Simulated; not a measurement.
System: MgI2, space group R3m (No. 160), 3 atoms in the primitive cell, relaxed with r2SCAN+rVV10; a = 4.055 Å, c = 21.766 Å (hexagonal axes). Starting point: PBE, built-in PAW set, no spin polarisation, no spin-orbit coupling, 4×4×4 k mesh, 420 eV cutoff, fixed occupations. Many-body step: G0W0 with empty bands 167, screening cutoff 80 eV and frequency treatment contour deformation.

In PBE the smallest gap over these k points is 2.76 eV, with direct gaps of 2.88 eV at Γ, 3.14 eV at L and 3.57 eV at Z.

### What does G0W0 give?

Over the k points that were corrected, the smallest gap goes from 2.76 eV in PBE (Z to L) to 4.10 eV in G0W0 (Z to L), a change of +1.34 eV (+49 %). Counted from the valence top, the lowest empty level moves by +1.37 eV at Γ, +1.34 eV at L and +1.46 eV at Z; over the 12 points that were corrected the shifts run from +1.34 to +1.49 eV: a spread of 0.15 eV on a mean of 1.42 eV, so one scissor shift describes this level well. The top filled level also moves against the valence top, by −0.13 eV at (0.25, −0.50, −0.25). The quasiparticle weight (renormalisation factor) lies between 0.78 and 0.81 for the top filled and first empty levels.

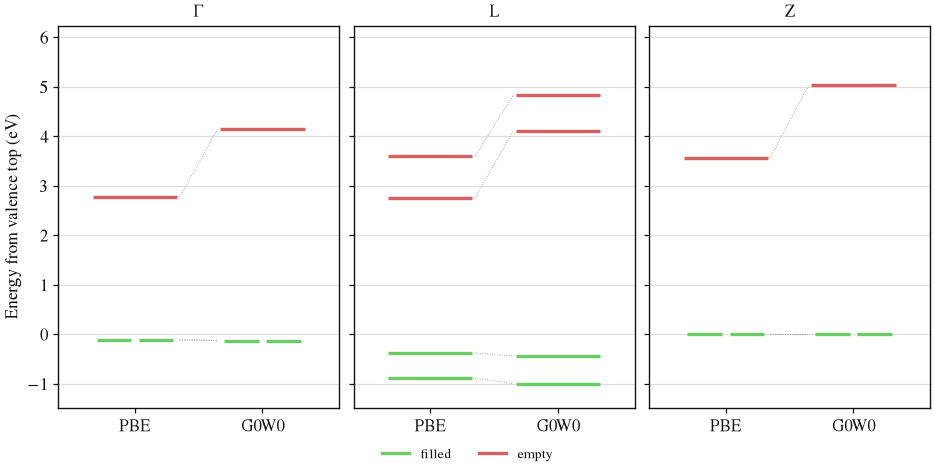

Levels at Γ, L and Z in PBE and in G0W0, each set counted from its own valence top. In reduced coordinates of the cell that was run, L is (0.5, 0, 0) and Z is (0.5, 0.5, 0.5).

```
k point  PBE direct gap (eV)  G0W0 direct gap (eV)
      Γ                 2.88                  4.27
      L                 3.14                  4.54
      Z                 3.57                  5.03
```

The k mesh is coarse (spacing up to 0.45 Å⁻¹), so the values aren't converged. Spin-orbit coupling is left out, which matters for I. The usual form of MgI2 is the layered CdI2 type. Bands, cutoffs and mesh are finite, so these values aren't at the basis limit.

Timing: the run behind this (3 atoms in its input) took 3 min of wall time on 2 threads of Arm Neoverse V1, with a peak memory of 0.63 GiB. The command was `dft run input.yaml --threads 2 --pin off --max-ram 3686MiB --backend cpu --events-out ev --progress --plain --runs-dir out`. The host was shared, and the program was a development build.
